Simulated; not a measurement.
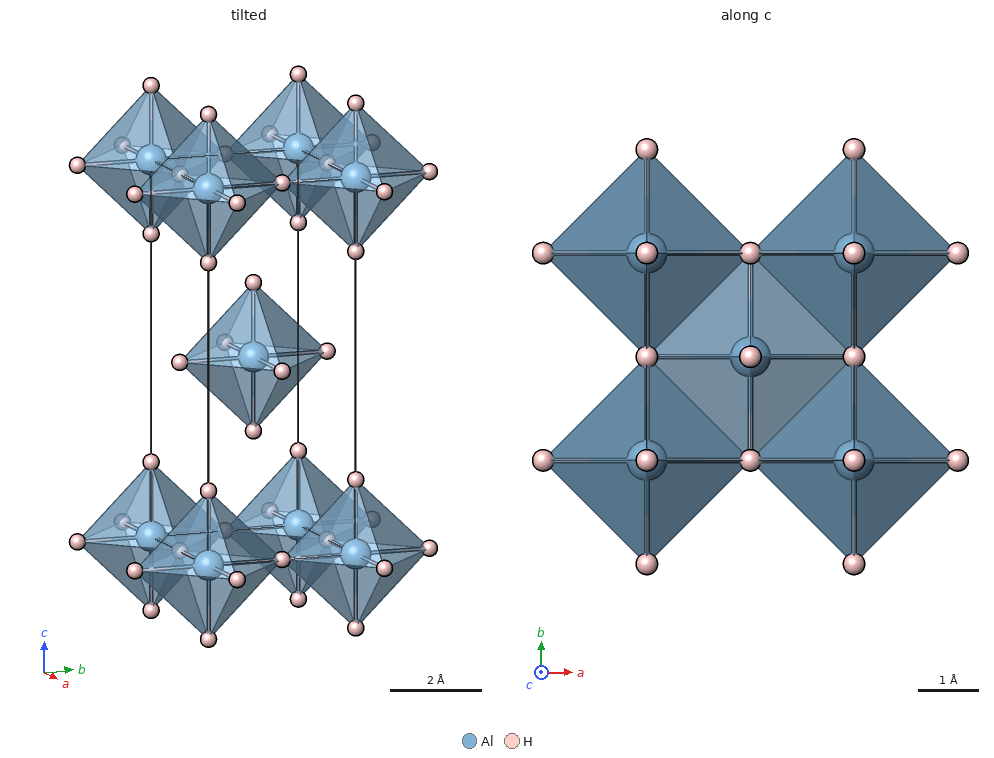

Polyhedral representation of a periodic structure, projected slightly off an axis and along the c axis. The edges of the conventional unit cell are marked. A few atoms beyond the faces are included. Cell: a = 3.48 Å, b = 3.48 Å, c = 8.47 Å, α = 90.00°, β = 90.00°, γ = 90.00°.

Its origin is a structure type filled with these elements by a generator (whether the compound takes this form wasn't checked). Earlier steps of the study may have refined or changed the cell and positions. An electronic-structure calculation with the program was run on it.

Describe the crystal.

It has the composition AlH4. The space group is I4/mmm (No. 139); the lattice is body-centred tetragonal. Counting shared atoms by their share gives 2 Al, 8 H, or 10 atoms. The polyhedra are AlH6 octahedra; they share corners. The coordination shell of Al holds six H in an octahedral arrangement at about 1.7 Å. H takes two kinds of site: 4e with one Al at about 1.7 Å; 4c with two Al in a linear arrangement at about 1.7 Å. The contacts within bonding distance build AlH4 layers parallel to (001).

Calculation details: unnamed code, DFT PBE, scalar-relativistic, plane waves, PAW; a cutoff energy of 420 eV, k-points about 0.16 Å⁻¹ apart, Gaussian smearing of 0.1 eV, no spin polarisation.

What does the calculation say: metal or gapped?

No gap: in this calculation bands cross the Fermi level.

How are the electrons shared out in a Bader analysis?

Al +2.19 e; H -0.66 to -0.44 e.

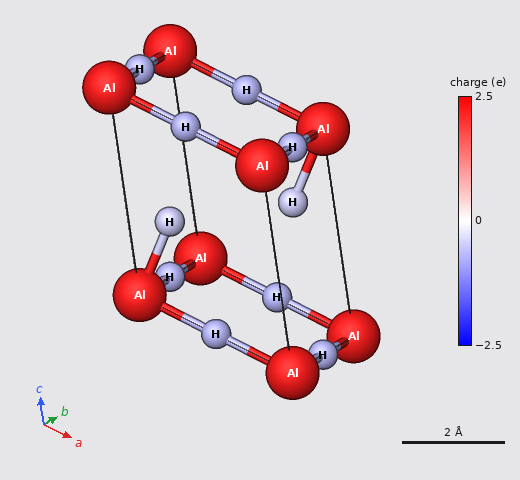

The atoms coloured by those charges. The run's cell of 5 atoms is drawn in a reduced setting, so axes and origin can differ from the first picture.

Is this an equilibrium geometry for the method given?

Yes. The largest force is 0.01 eV/Å. The pressure is 0.0 GPa, close to zero.

Run time: the PBE single point behind this (5 atoms in its input) took 1.8 min (wall time) on one thread of Intel Xeon at 2.7 GHz, with a peak memory of 0.62 GiB. Command: `dft run input.yaml --threads 1 --pin off --max-ram 2560MiB --backend cpu --events-out ev --progress --plain --runs-dir out`. The host was shared, and the program was a development build.
